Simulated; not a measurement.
System: HfCl.

Method: a formula put on the sites of a structure type, uncorrected energy per atom over the elements' standard states (H N O F Cl as gases), plane-wave PAW DFT, cell and atoms relaxed at 0 K and 0 GPa, spin start parallel or as listed, metals to 4 meV/atom. Level: PBE, no spin polarisation.

- wave cutoff: 420 eV

The names give the starting types; a cell can relax into another structure.

Predict the formation energy of each starting structure type. The cases: caesium chloride type; FeB type; CuPt (L1_1).

The lowest is FeB type, at −0.506 eV/atom; the next, CuPt (L1_1), is 0.068 eV/atom higher.

| starting structure type | formation energy (eV/atom) | volume per atom (Å³) | final space group number |
| --- | --- | --- | --- |
| caesium chloride type | 0.058 | 18.70 | 221 |
| FeB type | −0.506 | 23.14 | 62 |
| CuPt (L1_1) | −0.438 | 19.14 | 166 |

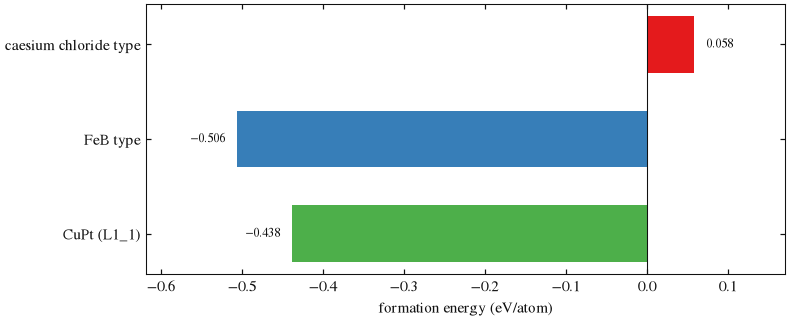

Note: no spin polarisation, a magnetic state may lie lower.

Run times: 3 timed runs behind this (PBE cell relaxation; inputs of 2 to 8 atoms) took 31 s to 9.8 min of wall time each, on one thread of Intel Xeon Platinum 8259CL (Skylake/Cascade Lake). The hosts were shared, so the times are rough. The program was a development build.
